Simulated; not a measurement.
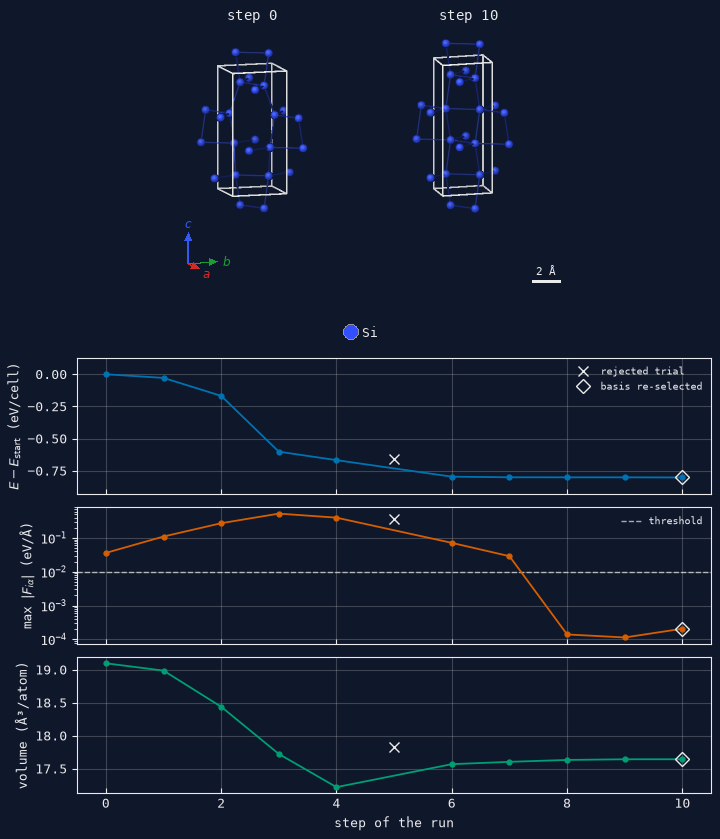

First and last geometry of a relaxation of solid Si (a generated structure, set up in Ccce), with the history of the run. Style: ball-and-stick. Shown: the cell of the calculation, slightly off an axis.

Theory: DFT PBE, scalar-relativistic, plane waves, PAW.

The input:
```yaml
crystal:
  lattice:
    - [2.8251230853, -3.0164969636, 0.0]
    - [2.8251230853, 3.0164969636, 0.0]
    - [0.0, 0.0, 8.9637857201]
  atoms:
    - { symbol: Si, position: [0.2651330683, 0.1481244586, 0.6272608538] }
    - { symbol: Si, position: [0.3518755414, 0.2348669317, 0.1272608538] }
    - { symbol: Si, position: [0.7348669317, 0.8518755414, 0.6272608538] }
    - { symbol: Si, position: [0.7651330683, 0.6481244586, 0.8727391462] }
    - { symbol: Si, position: [0.6481244586, 0.7651330683, 0.1272608538] }
    - { symbol: Si, position: [0.2348669317, 0.3518755414, 0.8727391462] }
    - { symbol: Si, position: [0.8518755414, 0.7348669317, 0.3727391462] }
    - { symbol: Si, position: [0.1481244586, 0.2651330683, 0.3727391462] }
basis:
  ecutwfc: 420
kpoints:
  mp_grid: { grid: [10, 10, 4] }
hamiltonian:
  xc: pbe
scf:
  occupations: { method: gaussian, width: 0.1 }
output:
  forces: true
  stress: true
  eigenvalues: true
relax:
  adjacent_minimum: "off"
  f_tol: 0.01
  max_steps: 80
  cell: { stress_tol: 0.05 }
```

Run as
```bash
dft run input.yaml --threads 1 --pin off --max-ram 2560MiB --backend cpu --events-out ev --progress --plain --runs-dir out
```

Read the history and describe the run.

It converged. The largest moves relative to the cell, 0.21 Å, are those of 8 atoms (Si1, Si2, Si3, Si4 and others). Si6 goes roughly along [−1 −1 0]. Cell: a = b 4.133 → 3.911 Å (−5.4 %), c 8.964 → 9.534 Å (+6.4 %), γ 93.8° → 104.6°. Volume −7.6 %. Near-neighbour distances that change, for instance: Si1–Si3 3.390 → 2.500 Å, Si1–Si6 2.362 → 2.491 Å, Si1–Si8 2.388 → 2.491 Å, Si1–Si3 (another image) 2.439 → 2.500 Å. New near contacts form: Si1–Si3 (3.39 → 2.50 Å), Si2–Si5 (3.39 → 2.50 Å), Si4–Si6 (3.39 → 2.50 Å), Si7–Si8 (3.39 → 2.50 Å). Bond angles that change, for instance: Si5–Si2–Si5 118.8° → 106.9°, Si5–Si2–Si8 96.4° → 85.2°, Si6–Si2–Si8 143.3° → 146.2°. The space group (tolerance 0.01 Å) goes from Ccce (No. 68) to Fmmm (No. 69). The energy falls by 0.801 eV per cell of the calculation in 8 accepted moves (10 points after the start). Largest force component: 0.036 eV/Å at the start, 0.00021 eV/Å at the end. The pressure goes from 0.36 to 0.01 GPa. The line search rejected the trial step at point 5 of the run, counted from 0. At 1 point the geometry stayed and the basis and grid were re-selected for the new cell (energy shift of 1.1 meV per cell of the calculation at most each time). Cost: 9.2 min on 1 thread of Intel(R) Xeon(R) Processor @ 2.50GHz (Skylake/Cascade Lake), on a shared host, peak memory 0.58 GiB.
